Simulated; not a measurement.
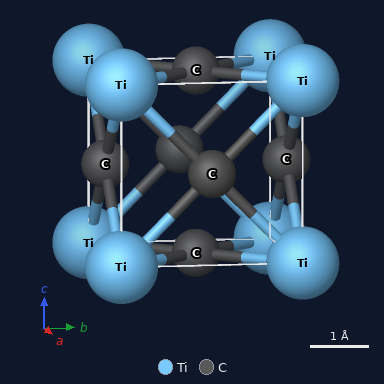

Shown here is a ball-and-stick view of the crystal, taken slightly off an axis. Atoms at the boundary of the conventional unit cell (the box) are drawn once for each face, edge or corner they touch. Cell: a = 3.20 Å, b = 3.20 Å, c = 3.20 Å, α = 90.00°, β = 90.00°, γ = 90.00°.

The cell started as a random cell made by a generator, so it need not be a real form of the compound. Earlier steps of the study may have refined or changed the cell and positions. It went into a calculation with the program.

### In words:

Formula: TiC$_{3}$. The symmetry is that of Pm-3m (No. 221), on a primitive cubic lattice. The prototype is Cu₃Au (L1₂) type. The cell has 4 atoms, namely 1 Ti, 3 C. Each Ti atom is coordinated by twelve C in a cuboctahedral arrangement at about 2.3 Å. C is linked to four Ti in a square planar arrangement at about 2.3 Å. Some metal-metal contacts may not be counted. The bonds build a three-dimensional framework.

Theory: DFT PBE, scalar-relativistic, plane waves, PAW. Numerical settings: E_cut = 420 eV, k-grid 14×14×14, Gaussian smearing of 0.1 eV, no spin polarisation.

### Is the electronic structure metallic or gapped?

No gap: in this calculation bands cross the Fermi level.

### How charged are the atoms, by the Bader scheme?

Ti +1.75 e; C -0.58 e.

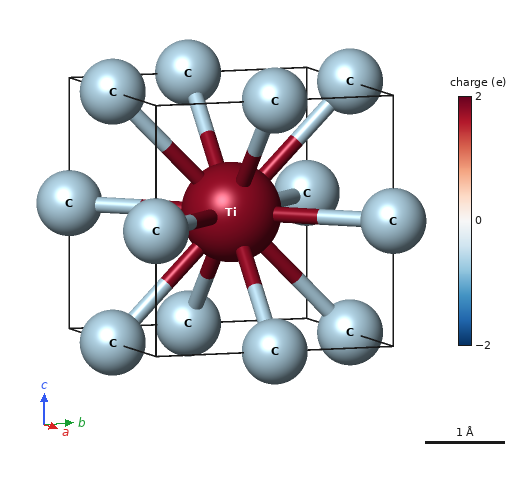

The atoms coloured by those charges. The run's cell of 4 atoms is drawn, so axes and origin can differ from the first picture.

### Is the structure relaxed at this level of theory?

Yes. All forces vanish to within 0.01 eV/Å. The pressure is 0.0 GPa, close to zero.

Cost: the PBE single point behind this (4 atoms in its input) took 25 s of wall time on one thread of Intel Xeon at 2.7 GHz, with a peak memory of 0.39 GiB. Command: `dft run input.yaml --threads 1 --pin off --max-ram 2560MiB --backend cpu --events-out ev --progress --plain --runs-dir out`. The host was shared, so the time is rough. The program was a development build.
